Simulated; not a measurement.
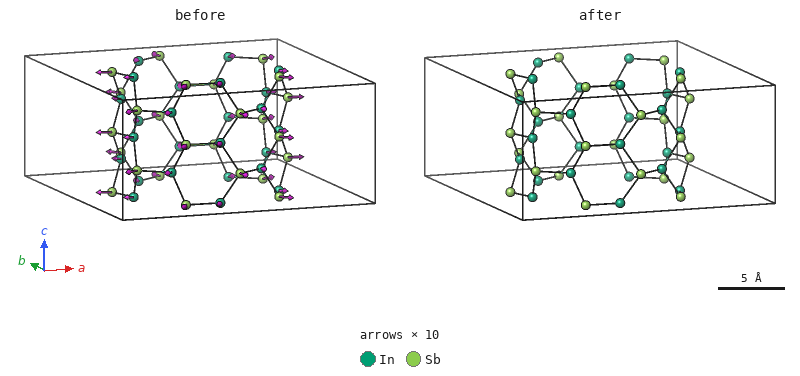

The structure of a wire of composition InSb before (left) and after (right) a relaxation, at one scale. The purple arrows give the displacements (the part carried along by the change of the cell is left out), magnified 10 times.

The picture is a ball-and-stick view of the 2 repeat of the cell, with the vacuum cut short, seen slightly off an axis.

Case: (5,5) tube.

All numbers below come from DFT PBE, scalar-relativistic, plane waves, PAW. (plane-wave cutoff 420 eV; k-point mesh 1 × 1 × 10; occupations gaussian; smearing width 0.05 eV; no spin polarisation; cell relaxed at fixed a, b, alpha, beta, gamma; force threshold 0.02 eV/Å; at most 45 steps)

**What changed between the two?**

The largest moves relative to the centre of the atoms, 0.13 Å, are those of Sb atoms. By element the largest moves are Sb 0.13 Å, In 0.09 Å. Along the periodic axis the drawn cell goes c 9.353 → 9.209 Å (−1.5 %). Among the contacts that change: In–Sb 2.783 → 2.805 Å, In–Sb 2.804 → 2.817 Å. Bond angles that change, for instance: Sb–In–Sb 113.0° → 109.6°, In–Sb–In 113.0° → 109.6°. The energy falls by 0.101 eV per cell of the calculation in 2 accepted moves (3 points after the start). The largest force component goes from 0.19 to 0.0094 eV/Å. The SCF was repeated once at an unchanged geometry on a basis and grid sized afresh for the cell, which shifted the energy by 2.2 meV per cell of the calculation at most. Cost: 4.5 min on 4 threads of Intel(R) Xeon(R) Platinum 8175M CPU @ 2.50GHz (Skylake/Cascade Lake), with other jobs on the host, peak memory 7.7 GiB.
